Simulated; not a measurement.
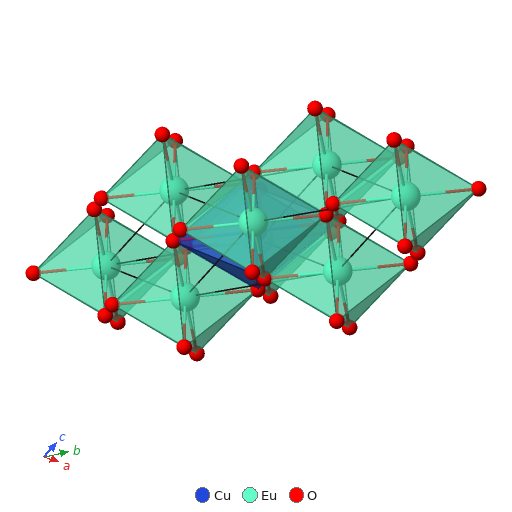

System: EuCuO₂, space group R-3m (No. 166) (cell built by us, not taken from a database). The picture shows the cell.

The given structure:
```yaml
crystal:
  lattice:
    - [1.72837, 0.99788, 6.27466]
    - [-1.72837, 0.99788, 6.27466]
    - [0.00000, -1.99575, 6.27466]
  atoms:
    - { symbol: Cu, position: [0.50000, 0.50000, 0.50000] }
    - { symbol: Eu, position: [0.00000, 0.00000, 0.00000] }
    - { symbol: O, position: [0.26670, 0.26670, 0.26670] }
    - { symbol: O, position: [0.73330, 0.73330, 0.73330] }
```

One of the inputs:
```
crystal:
  lattice:
    - [1.7283740407, 0.9978772177, 6.2746573117]
    - [-1.7283740407, 0.9978772177, 6.2746573117]
    - [0.0, -1.9957544353, 6.2746573117]
  atoms:
    - { symbol: Cu, position: [0.5, 0.5, 0.5] }
    - { symbol: Eu, position: [0.0, 0.0, 0.0] }
    - { symbol: O, position: [0.2667, 0.2667, 0.2667] }
    - { symbol: O, position: [0.7333, 0.7333, 0.7333] }
basis:
  ecutwfc: 420
  ecutrho_ratio: 4
kpoints:
  mp_grid: { grid: [10, 10, 10] }
hamiltonian:
  xc: pbe
  hubbard: { sites: [{ species: Eu, l: f, u_eff: 5.0 }] }
scf:
  occupations: { method: gaussian, width: 0.05 }
output:
  forces: true
  stress: true
  eigenvalues: true
  populations: true
  hubbard: { sites: [{ species: Eu, l: f }] }
```

Run as:
```bash
dft run input.yaml --threads 4 --pin off --max-ram 9216MiB --backend cpu --events-out ev --progress --plain --runs-dir out
```

Computed with an electronic-structure code: plane-wave density functional theory, PAW datasets, Gaussian smearing 0.05 eV: magnetic starts at the geometry given; energies counted from the first row's state on a like mesh; signs (u up, d down) over the magnetic atoms in order. Level: PBE+U, collinear spin. Hubbard U_eff: Eu 5 eV.

PAW set soft_2; wave cutoff 420 eV; k mesh of first row 10×10×10.

Key: 1 = ferromagnetic (signs u); 2 = no spin polarisation; 3 = small parallel starting moments (signs u).

What does the calculation give for the energy relative to the first start of each magnetic start?

Among these starts the lowest are no. 1 and no. 3, which are equal within what the calculation resolves; no. 2 is 2082 meV/atom higher.

```
magnetic start  energy relative to the first start (meV/atom)  largest moment (μB)  pressure (GPa)  gap on the k mesh (eV)
         no. 1                                              0                5.955           -5.91                   0.139
         no. 2                                           2082                0.000           -7.61                   0.000
         no. 3                                              0                5.955           -5.91                   0.139
```

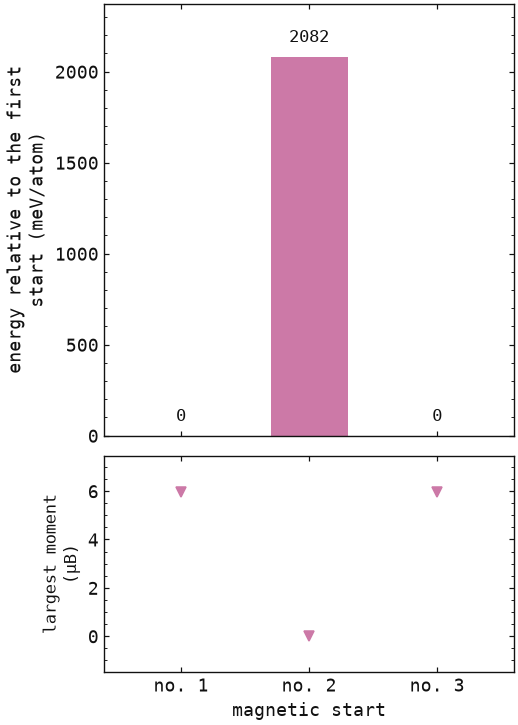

Time and hardware: 3 of the runs behind this (PBE+U single point; inputs of 4 atoms) needed 16 to 27 s of wall time each, on 4 threads of Arm Neoverse N1. The hosts were shared with other jobs. The program was a development build.
